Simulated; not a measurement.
**Geometry relaxation, with input and output: Pd (part 1 of 2)**

The run: geometry relaxation of Pd (Fd-3m, 2 atoms in the cell). Method and program: DFT, revPBE, plane waves (420 eV) with PAW, scalar-relativistic, no spin polarisation.

The structure was built on a prototype by a generator; it need not be a known phase. Figures and captions count atoms from 1; the log counts them from 0 in places.

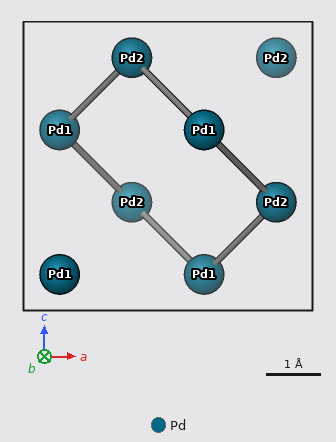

*The structure as given in the input (ball-and-stick view of the cell 4 times as large as that of the calculation, set on its symmetry axes, along the b axis; atoms are numbered from 1 in the order of the input).*

## Results in brief

| quantity | value |
| --- | --- |
| outcome | converged |
| space group (tolerance 0.01 Å) | Fd-3m (227) |
| electrons treated | 36 |
| free energy | −13954.6710 eV |
| Fermi energy | 9.556 eV |
| pressure | 0.00 GPa |
| final volume | 50.67 Å³ |
| largest force (length of the vector) at the end | under 0.001 eV/Å |
| final cell | a = 4.154 Å, b = 4.154 Å, c = 4.154 Å, α = 60.00°, β = 60.00°, γ = 60.00° |
| hardware | 2 threads of Intel Xeon (Sapphire Rapids), 360 GiB of memory available, shared host |
| wall time | 12 s (CPU time 23 s) |
| peak memory | 0.43 GiB |

## Input
```yaml
crystal:
  lattice:
    - [0.0, 2.7082278367, 2.7082278367]
    - [2.7082278367, 0.0, 2.7082278367]
    - [2.7082278367, 2.7082278367, 0.0]
  atoms:
    - { symbol: Pd, position: [0.125, 0.125, 0.125] }
    - { symbol: Pd, position: [0.875, 0.875, 0.875] }
hamiltonian:
  xc: revpbe
  pseudopotentials:
    kind: paw
    paw:
      Pd: "pseudopotentials/Pd.paw"
basis:
  ecutwfc: 420
  fft_grid_basis: typed
kpoints:
  mp_grid: { grid: [10, 10, 10], shift: [0, 0, 0] }
magnetization:
  spin_polarized: false
scf:
  occupations: { method: fermi_dirac, width: 0.1 }
relax:
  max_steps: 60
  f_tol: 0.01
  cell: {}
```

Run as:
```bash
dft run input.yaml --threads 2 --pin off --max-ram 5120MiB --backend cpu --events-out ev --progress --plain --runs-dir out
```

## What the program printed
```
Engine: dft, x86_64-unknown-linux-gnu
Pseudopotentials: kind: paw
Pseudopotential: Pd, paw, valence charge 18, recommended cutoff 420 eV (normal), [file]
Functional definition: revPBE
  parameter kappa = 1.245
  parameter beta = 0.06672455060314922
  exchange = pbe_x(kappa = kappa, mu = beta*pi^2/3)
  correlation = pbe_c(beta = beta)
Crystal: 2 atoms, lattice volume = 39.727 Å³
Basis set: ecut = 420 eV, 749 PW (Γ), exchange–correlation on 54×54×54 points (8 copies of the dense FFT grid, shifted against one another)
Bands: 22, of which v1, the nominal top of the filled ones, is band 18 counted from 1 (17 counted from 0)
Symmetry: 48 space group operations
Space group: Fd-3m (ITA 227), of the structure as read, at distance tolerance 3.4e-5 Å
k-points: 47 of 1000
Non-local potential: Pd, projectors of the file, l = 0: 2, l = 1: 2, l = 2: 2, l = 3: 1
PAW form: soft (Blöchl's): semilocal exchange-correlation on the pseudo side does not see the compensation charge
PAW frozen core: Pd, regenerated for the run's functional, and the local potential with it (the file was generated under x = pbe(κ = 0.804, μ = 0.2195149727645171), c = pbe(β = 0.06672455060314922))
PAW one-centre angular grid: Pd, 590 points (default); XC on 64 Gauss nodes
Initial density: superposition of atomic densities (neutral atoms: chi_scale 0, normalization atom), corrected by the library's trained network
Initial wavefunctions: pseudopotential atomic-orbital guess
Functional: x = revpbe(κ = 1.245, μ = 0.2195149727645171), c = pbe(β = 0.06672455060314922)
SCF iter   1: F=—  HF=-13953.957376 eV  |F-HF|=—  |Δ(HF+E_count)|=         —  Δρ=1.10e-2  dr2=2.25e-2  ethr=1.77e-3  ⟨swp⟩=5.3  Hψ=4608  notcnv=0
preconditioner: auto → LDOS  [metal: Δε(μ)=0.008 eV  Ē_g=7.790 eV  σ=0.100 eV  W_gap=0.02  n_scr=14 (ndim 8)  ℏωp=26.3 eV  f_vac=0.046  D(μ)=5.04/eV (n_scr^D=64)  β→1.0]
SCF iter   2: F=—  HF=-13953.957025 eV  |F-HF|=—  |Δ(HF+E_count)|=   3.51e-4  Δρ=5.97e-3  dr2=1.11e-2  ethr=6.25e-5  ⟨swp⟩=2.0  Hψ=2055  notcnv=0
SCF iter   3: F=—  HF=-13953.954876 eV  |F-HF|=—  |Δ(HF+E_count)|=   2.15e-3  Δρ=1.23e-3  dr2=5.68e-4  ethr=3.09e-5  ⟨swp⟩=2.2  Hψ=1645  notcnv=0
SCF iter   4: F=—  HF=-13953.954799 eV  |F-HF|=—  |Δ(HF+E_count)|=   7.68e-5  Δρ=2.45e-4  dr2=2.64e-5  ethr=1.58e-6  ⟨swp⟩=2.3  Hψ=1481  notcnv=0
SCF iter   5: F=—  HF=-13953.954809 eV  |F-HF|=—  |Δ(HF+E_count)|=   1.03e-5  Δρ=1.74e-5  dr2=9.63e-8  ethr=7.32e-8  ⟨swp⟩=2.0  Hψ=1508  notcnv=0
SCF iter   6: F=-13953.954809 eV  HF=-13953.954809 eV  |F-HF|=2.80e-9  |Δ(HF+E_count)|=   4.54e-8  Δρ=3.12e-6  dr2=2.69e-9  ethr=2.68e-10  ⟨swp⟩=2.0  Hψ=3778  notcnv=0
SCF 1 converged in 6 iterations: F = -13953.954809 eV  dr2 = 2.69e-9
  greatest PAW one-centre occupation: 1.000 electrons in one spin orbital (limit 2), on the Pd atom at site 1 (counted from 0), in its partial waves of l = 0
relax step   1: F+E_penalty+E_count = -13953.95480906 eV  Δ(F+E_penalty+E_count) = +0.000e0 eV  max|allowed force component| = 9.252e-18 eV/Å  Δτ_max = 0.0000 Å  P = +27.257 GPa  Ω = 39.727 Å³  (6 SCF iters, dr2 threshold 1.00e-7 eV, accepted)
Crystal: 2 atoms, lattice volume = 45.825 Å³
Basis set: ecut = 420 eV, 893 PW (Γ), exchange–correlation on 54×54×54 points (8 copies of the dense FFT grid, shifted against one another)
Initial density: handed on by an earlier stage of this run
Initial wavefunctions: those handed on with the density
iter 1 solved again at ethr=3.39e-4 eV; its pass at ethr=3.10e-3 eV (dr2=1.22e-1 eV) is discarded
SCF iter   1: F=—  HF=-13954.591230 eV  |F-HF|=—  |Δ(HF+E_count)|=         —  Δρ=1.35e-2  dr2=1.25e-1  ethr=3.39e-4  ⟨swp⟩=1.0  Hψ=5400  notcnv=0
preconditioner: auto → LDOS  [metal: Δε(μ)=0.005 eV  Ē_g=7.019 eV  σ=0.100 eV  W_gap=0.01  n_scr=14 (ndim 8)  ℏωp=24.5 eV  f_vac=0.061  D(μ)=5.42/eV (n_scr^D=64)  β→1.0]
SCF iter   2: F=—  HF=-13954.564831 eV  |F-HF|=—  |Δ(HF+E_count)|=   2.64e-2  Δρ=6.05e-3  dr2=1.10e-2  ethr=3.39e-4  ⟨swp⟩=2.0  Hψ=1692  notcnv=0
SCF iter   3: F=—  HF=-13954.568254 eV  |F-HF|=—  |Δ(HF+E_count)|=   3.42e-3  Δρ=4.54e-3  dr2=9.55e-3  ethr=3.06e-5  ⟨swp⟩=2.0  Hψ=2137  notcnv=0
SCF iter   4: F=—  HF=-13954.566134 eV  |F-HF|=—  |Δ(HF+E_count)|=   2.12e-3  Δρ=7.16e-4  dr2=3.11e-4  ethr=2.65e-5  ⟨swp⟩=2.4  Hψ=1502  notcnv=0
SCF iter   5: F=—  HF=-13954.566123 eV  |F-HF|=—  |Δ(HF+E_count)|=   1.04e-5  Δρ=7.01e-5  dr2=2.71e-6  ethr=8.64e-7  ⟨swp⟩=2.0  Hψ=1518  notcnv=0
SCF iter   6: F=—  HF=-13954.566126 eV  |F-HF|=—  |Δ(HF+E_count)|=   2.81e-6  Δρ=5.35e-6  dr2=9.57e-9  ethr=5.56e-10  ⟨swp⟩=5.0  Hψ=3704  notcnv=0
SCF iter   7: F=-13954.566126 eV  HF=-13954.566126 eV  |F-HF|=4.87e-10  |Δ(HF+E_count)|=   4.80e-8  Δρ=6.67e-7  dr2=1.47e-10  ethr=2.66e-11  ⟨swp⟩=1.3  Hψ=2792  notcnv=0
SCF 2 converged in 7 iterations: F = -13954.566126 eV  dr2 = 1.47e-10
relax step   2: F+E_penalty+E_count = -13954.56612632 eV  Δ(F+E_penalty+E_count) = -6.113e-1 eV  max|allowed force component| = 1.249e-16 eV/Å  Δτ_max = 0.0000 Å  P = +7.561 GPa  Ω = 45.825 Å³  energy of the carried Pulay correction = -2.833e-3 eV  (7 SCF iters, dr2 threshold 2.00e-7 eV, accepted)
Crystal: 2 atoms, lattice volume = 48.689 Å³
Basis set: ecut = 420 eV, 941 PW (Γ), exchange–correlation on 54×54×54 points (8 copies of the dense FFT grid, shifted against one another)
iter 1 solved again at ethr=7.87e-5 eV; its pass at ethr=3.10e-3 eV (dr2=2.83e-2 eV) is discarded
SCF iter   1: F=—  HF=-13954.656555 eV  |F-HF|=—  |Δ(HF+E_count)|=         —  Δρ=6.33e-3  dr2=2.89e-2  ethr=7.87e-5  ⟨swp⟩=1.0  Hψ=5372  notcnv=0
preconditioner: auto → LDOS  [metal: Δε(μ)=0.012 eV  Ē_g=6.745 eV  σ=0.100 eV  W_gap=0.03  n_scr=14 (ndim 8)  ℏωp=23.8 eV  f_vac=0.115  D(μ)=5.59/eV (n_scr^D=64)  β→1.0]
SCF iter   2: F=—  HF=-13954.650661 eV  |F-HF|=—  |Δ(HF+E_count)|=   5.89e-3  Δρ=3.31e-3  dr2=3.65e-3  ethr=7.87e-5  ⟨swp⟩=2.0  Hψ=1524  notcnv=0
SCF iter   3: F=—  HF=-13954.651132 eV  |F-HF|=—  |Δ(HF+E_count)|=   4.71e-4  Δρ=1.99e-3  dr2=2.09e-3  ethr=1.01e-5  ⟨swp⟩=2.0  Hψ=1842  notcnv=0
SCF iter   4: F=—  HF=-13954.650760 eV  |F-HF|=—  |Δ(HF+E_count)|=   3.72e-4  Δρ=7.82e-4  dr2=3.66e-4  ethr=5.80e-6  ⟨swp⟩=2.0  Hψ=1515  notcnv=0
SCF iter   5: F=—  HF=-13954.650687 eV  |F-HF|=—  |Δ(HF+E_count)|=   7.35e-5  Δρ=1.66e-4  dr2=1.65e-5  ethr=1.02e-6  ⟨swp⟩=2.3  Hψ=1430  notcnv=0
SCF iter   6: F=—  HF=-13954.650693 eV  |F-HF|=—  |Δ(HF+E_count)|=   5.87e-6  Δρ=1.58e-5  dr2=1.46e-7  ethr=5.56e-10  ⟨swp⟩=3.2  Hψ=4454  notcnv=0
SCF iter   7: F=-13954.650693 eV  HF=-13954.650693 eV  |F-HF|=3.17e-10  |Δ(HF+E_count)|=   1.97e-8  Δρ=1.00e-6  dr2=6.63e-10  ethr=4.07e-10  ⟨swp⟩=2.1  Hψ=3580  notcnv=0
SCF 3 converged in 7 iterations: F = -13954.650693 eV  dr2 = 6.63e-10
relax step   3: F+E_penalty+E_count = -13954.65069264 eV  Δ(F+E_penalty+E_count) = -8.457e-2 eV  max|allowed force component| = 1.018e-16 eV/Å  Δτ_max = 0.0000 Å  P = +2.307 GPa  Ω = 48.689 Å³  energy of the carried Pulay correction = -4.030e-3 eV  (7 SCF iters, dr2 threshold 2.00e-7 eV, accepted)
Crystal: 2 atoms, lattice volume = 50.409 Å³
Basis set: ecut = 420 eV, 965 PW (Γ), exchange–correlation on 54×54×54 points (8 copies of the dense FFT grid, shifted against one another)
iter 1 solved again at ethr=2.33e-5 eV; its pass at ethr=3.10e-3 eV (dr2=8.38e-3 eV) is discarded
SCF iter   1: F=—  HF=-13954.662976 eV  |F-HF|=—  |Δ(HF+E_count)|=         —  Δρ=3.64e-3  dr2=9.73e-3  ethr=2.33e-5  ⟨swp⟩=1.0  Hψ=5070  notcnv=0
preconditioner: auto → LDOS  [metal: Δε(μ)=0.014 eV  Ē_g=6.542 eV  σ=0.100 eV  W_gap=0.03  n_scr=14 (ndim 8)  ℏωp=23.4 eV  f_vac=0.138  D(μ)=5.68/eV (n_scr^D=64)  β→1.0]
SCF iter   2: F=—  HF=-13954.661000 eV  |F-HF|=—  |Δ(HF+E_count)|=   1.98e-3  Δρ=1.95e-3  dr2=1.34e-3  ethr=2.33e-5  ⟨swp⟩=2.0  Hψ=1526  notcnv=0
SCF iter   3: F=—  HF=-13954.661146 eV  |F-HF|=—  |Δ(HF+E_count)|=   1.46e-4  Δρ=1.12e-3  dr2=6.91e-4  ethr=3.71e-6  ⟨swp⟩=2.0  Hψ=1833  notcnv=0
SCF iter   4: F=—  HF=-13954.661021 eV  |F-HF|=—  |Δ(HF+E_count)|=   1.26e-4  Δρ=4.39e-4  dr2=1.22e-4  ethr=1.92e-6  ⟨swp⟩=2.0  Hψ=1513  notcnv=0
SCF iter   5: F=—  HF=-13954.661008 eV  |F-HF|=—  |Δ(HF+E_count)|=   1.32e-5  Δρ=9.35e-5  dr2=5.50e-6  ethr=3.38e-7  ⟨swp⟩=2.3  Hψ=1432  notcnv=0
SCF iter   6: F=-13954.661007 eV  HF=-13954.661007 eV  |F-HF|=3.86e-8  |Δ(HF+E_count)|=   9.75e-7  Δρ=9.15e-6  dr2=5.15e-8  ethr=5.56e-10  ⟨swp⟩=3.0  Hψ=3977  notcnv=0
SCF 4 converged in 6 iterations: F = -13954.661007 eV  dr2 = 5.15e-8
relax step   4: F+E_penalty+E_count = -13954.66100664 eV  Δ(F+E_penalty+E_count) = -1.031e-2 eV  max|allowed force component| = 1.018e-16 eV/Å  Δτ_max = 0.0000 Å  P = -0.193 GPa  Ω = 50.409 Å³  energy of the carried Pulay correction = -4.712e-3 eV  (6 SCF iters, dr2 threshold 2.00e-7 eV, accepted)
Crystal: 2 atoms, lattice volume = 50.268 Å³
iter 1 solved again at ethr=9.58e-8 eV; its pass at ethr=3.10e-3 eV (dr2=3.45e-5 eV) is discarded
SCF iter   1: F=—  HF=-13954.661157 eV  |F-HF|=—  |Δ(HF+E_count)|=         —  Δρ=2.86e-4  dr2=5.91e-5  ethr=9.58e-8  ⟨swp⟩=2.4  Hψ=4971  notcnv=0
preconditioner: auto → LDOS  [metal: Δε(μ)=0.012 eV  Ē_g=6.524 eV  σ=0.100 eV  W_gap=0.03  n_scr=14 (ndim 8)  ℏωp=23.4 eV  f_vac=0.140  D(μ)=5.71/eV (n_scr^D=64)  β→1.0]
SCF iter   2: F=—  HF=-13954.661147 eV  |F-HF|=—  |Δ(HF+E_count)|=   9.30e-6  Δρ=1.52e-4  dr2=8.07e-6  ethr=9.58e-8  ⟨swp⟩=2.0  Hψ=1528  notcnv=0
SCF iter   3: F=—  HF=-13954.661148 eV  |F-HF|=—  |Δ(HF+E_count)|=   8.65e-7  Δρ=8.67e-5  dr2=4.15e-6  ethr=2.24e-8  ⟨swp⟩=2.0  Hψ=1836  notcnv=0
SCF iter   4: F=—  HF=-13954.661148 eV  |F-HF|=—  |Δ(HF+E_count)|=   7.13e-7  Δρ=3.44e-5  dr2=7.38e-7  ethr=1.15e-8  ⟨swp⟩=2.0  Hψ=1513  notcnv=0
SCF iter   5: F=-13954.661147 eV  HF=-13954.661147 eV  |F-HF|=2.73e-8  |Δ(HF+E_count)|=   1.42e-7  Δρ=7.42e-6  dr2=3.40e-8  ethr=2.59e-10  ⟨swp⟩=2.6  Hψ=3705  notcnv=0
SCF 5 converged in 5 iterations: F = -13954.661147 eV  dr2 = 3.40e-8
relax step   5: F+E_penalty+E_count = -13954.66114735 eV  Δ(F+E_penalty+E_count) = -1.407e-4 eV  max|allowed force component| = 1.110e-16 eV/Å  Δτ_max = 0.0000 Å  P = -0.003 GPa  Ω = 50.268 Å³  energy of the carried Pulay correction = -4.658e-3 eV  (5 SCF iters, dr2 threshold 9.32e-8 eV, accepted)
Basis set: ecut = 420 eV, 941 PW (Γ), exchange–correlation on 60×60×60 points (8 copies of the dense FFT grid, shifted against one another)
Initial wavefunctions: pseudopotential atomic-orbital guess (no wavefunctions were taken with the density)
iter 1 solved again at ethr=2.34e-7 eV; its pass at ethr=3.10e-3 eV (dr2=8.43e-5 eV) is discarded
SCF iter   1: F=—  HF=-13954.668306 eV  |F-HF|=—  |Δ(HF+E_count)|=         —  Δρ=7.22e-4  dr2=3.62e-5  ethr=2.34e-7  ⟨swp⟩=2.9  Hψ=6780  notcnv=0
preconditioner: auto → LDOS  [metal: Δε(μ)=0.012 eV  Ē_g=6.526 eV  σ=0.100 eV  W_gap=0.03  n_scr=14 (ndim 8)  ℏωp=23.4 eV  f_vac=0.144  D(μ)=5.70/eV (n_scr^D=64)  β→1.0]
SCF iter   2: F=—  HF=-13954.670460 eV  |F-HF|=—  |Δ(HF+E_count)|=   2.15e-3  Δρ=4.05e-4  dr2=7.52e-5  ethr=1.01e-7  ⟨swp⟩=2.0  Hψ=1917  notcnv=0
SCF iter   3: F=—  HF=-13954.670443 eV  |F-HF|=—  |Δ(HF+E_count)|=   1.77e-5  Δρ=6.59e-5  dr2=1.52e-6  ethr=1.01e-7  ⟨swp⟩=2.0  Hψ=1784  notcnv=0
SCF iter   4: F=—  HF=-13954.670441 eV  |F-HF|=—  |Δ(HF+E_count)|=   1.22e-6  Δρ=7.53e-6  dr2=4.95e-8  ethr=4.22e-9  ⟨swp⟩=2.8  Hψ=1938  notcnv=0
SCF iter   5: F=—  HF=-13954.670441 eV  |F-HF|=—  |Δ(HF+E_count)|=   1.79e-8  Δρ=1.84e-6  dr2=3.18e-9  ethr=1.38e-10  ⟨swp⟩=2.0  Hψ=1456  notcnv=0
SCF iter   6: F=—  HF=-13954.670441 eV  |F-HF|=—  |Δ(HF+E_count)|=  8.39e-10  Δρ=1.56e-7  dr2=2.20e-11  ethr=8.83e-12  ⟨swp⟩=2.0  Hψ=1510  notcnv=0
SCF iter   7: F=-13954.670441 eV  HF=-13954.670441 eV  |F-HF|=1.82e-12  |Δ(HF+E_count)|=  1.64e-11  Δρ=1.10e-8  dr2=4.25e-14  ethr=1.00e-12  ⟨swp⟩=5.0  Hψ=4243  notcnv=0
SCF 6 converged in 7 iterations: F = -13954.670441 eV  dr2 = 4.25e-14
relax step   6: F+E_penalty+E_count = -13954.67044136 eV  Δ(F+E_penalty+E_count) = -9.294e-3 eV  max|allowed force component| = 1.457e-16 eV/Å  Δτ_max = 0.0000 Å  P = +0.463 GPa  Ω = 50.268 Å³  stress off target by 4.63e-1 GPa  SCF on the basis re-selected at this cell (its energy is not comparable with the rows above)  (7 SCF iters)
basis re-selected at this cell: Δ(F+E_penalty+E_count) = -9.294e-3 eV, ΔP = +0.466 GPa vs the last step (what re-selecting the basis moved, of the pressure what is left beyond the Pulay correction that the steps carried, after the strain that the cell walked since its last selection, with what the two solves' SCF thresholds leave and, on support functions, any second-order correction that the steps lacked; it is no measure of the basis error at this ecutwfc). The dense FFT grid was sized anew with the basis: this SCF ran on 30×30×30 points, the steps before it on 27×27×27, so part of this shift can come from that change (see relax.cell in the input reference). This SCF's stress stands 4.63e-1 GPa from its target on what of the cell is left free (relax.cell.stress_tol is 5.00e-2 GPa) and its largest allowed force component is 1.46e-16 eV/Å (relax.f_tol is 1.00e-2 eV/Å): not within both, so this SCF does not close the relaxation
Crystal: 2 atoms, lattice volume = 50.609 Å³
Basis set: ecut = 420 eV, 965 PW (Γ), exchange–correlation on 60×60×60 points (8 copies of the dense FFT grid, shifted against one another)
iter 1 solved again at ethr=5.72e-7 eV; its pass at ethr=3.10e-3 eV (dr2=2.06e-4 eV) is discarded
```
